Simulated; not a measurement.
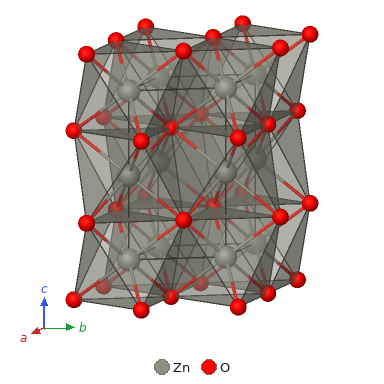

System: ZnO, space group P6_3/mmc (No. 194) (cell built by us, not taken from a database). The picture shows the conventional cell.

Input of the run:
```
crystal:
  lattice:
    - [2.9776189452, 0.0, 0.0]
    - [-1.4888094726, 2.5786936493, 0.0]
    - [0.0, 0.0, 5.119225811]
  atoms:
    - { symbol: Zn, position: [0.0, 0.0, 0.0] }
    - { symbol: Zn, position: [0.0, 0.0, 0.5] }
    - { symbol: O, position: [0.3333333333, 0.6666666667, 0.25] }
    - { symbol: O, position: [0.6666666667, 0.3333333333, 0.75] }
kpoints:
  mp_grid: { grid: [9, 9, 4] }
hamiltonian:
  xc: pbesol
scf:
  occupations: { method: fixed }
phonons:
  method: dfpt
  dielectric: true
  qpoints: [[0, 0, 0]]
  rigid_motions: translations
```

Run as:
```bash
dft run input.yaml --threads 2 --pin off --max-ram 2211MiB --backend cpu --events-out ev --progress --plain --runs-dir out
```

Method: perturbation theory at the zone centre of a relaxed insulator, optical modes (intensities summed over a level), dielectric tensors and Born charges, a negative frequency is imaginary, spin-unpolarised plane waves. Level: PBEsol.

- periodic directions: 3
- potentials: PAW
- wave cutoff: 420 eV
- k mesh: 9×9×4

Describe the result: the infrared spectrum of the zone-centre phonons.

The strongest infrared line is at 244.9 cm⁻¹, followed by 224.4 (54 % of it).

| frequency (cm⁻¹) | degeneracy | infrared ((debye/Å)²/amu) |
| --- | --- | --- |
| 55.8 | 2 | 0 |
| 224.4 | 1 | 21.8 |
| 244.9 | 2 | 40 |
| 248.3 | 2 | 0 |
| 326.6 | 1 | 0 |
| 489.9 | 1 | 0 |

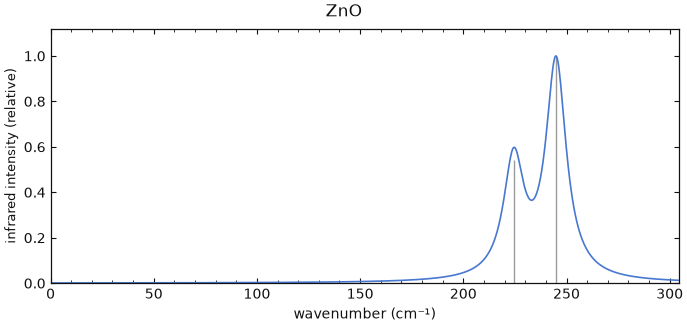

Lines are broadened by Lorentzians of 12 cm⁻¹ full width; the spectrum is scaled to its strongest line. These are zero-field (TO) frequencies; inactive modes don't show.

Caveats: response not fully shown to be converged on the k mesh.

Time and hardware: the PBEsol phonon run behind this needed 88 s on 2 threads of Arm Neoverse V1, with a peak memory of 0.95 GiB. The host was shared, and the program was a development build.
